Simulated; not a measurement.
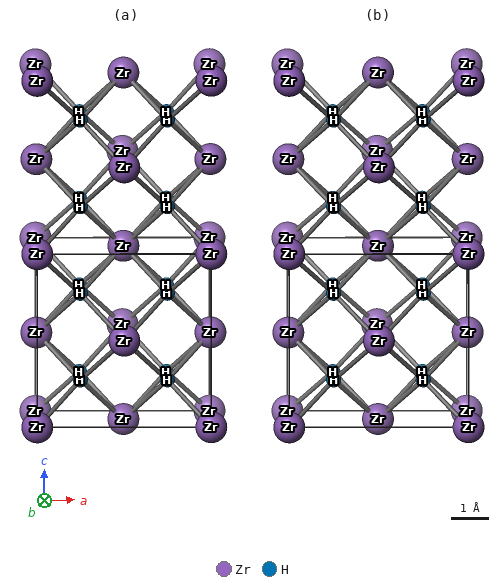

Left: solid ZrH₂ (built on the fluorite type). Right: the same structure after one change, at the same scale. Style: ball-and-stick. Shown: the conventional cell (4 times the calculation's cell), repeated 1 × 1 × 2 with one cell outlined, from a free direction. Lengths and directions refer to the drawn axes.

Computed with DFT PBE, scalar-relativistic, plane waves, PAW. (plane-wave cutoff 420 eV; k-point mesh 12 × 12 × 12; occupations gaussian; smearing width 0.05 eV; no spin polarisation)

Q: What was changed?

A: The cell is strained by +3.0 % along a and none across it (volume +3.0 %), the atoms keeping their fractional coordinates. No relaxation follows.

Q: What does the change do?

A: Some distances before and after: H–Zr 2.082 → 2.103 Å. The space group (tolerance 0.01 Å) goes from Fm-3m (No. 225) to I4/mmm (No. 139). Energy change: +2.1 meV per atom. Pressure: −0.1 GPa before, −3.9 GPa after. The principal stresses (compression positive) are −2.6 GPa along a and −4.5 GPa across it. All forces vanish by symmetry.

Timing: of two timed runs behind this (PBE single point; inputs of 3 atoms), the shorter took 0.78 s of wall time and the longer 1.5 s, on 2 threads of Arm Neoverse V1. The hosts were shared with other jobs. The program was a development build.
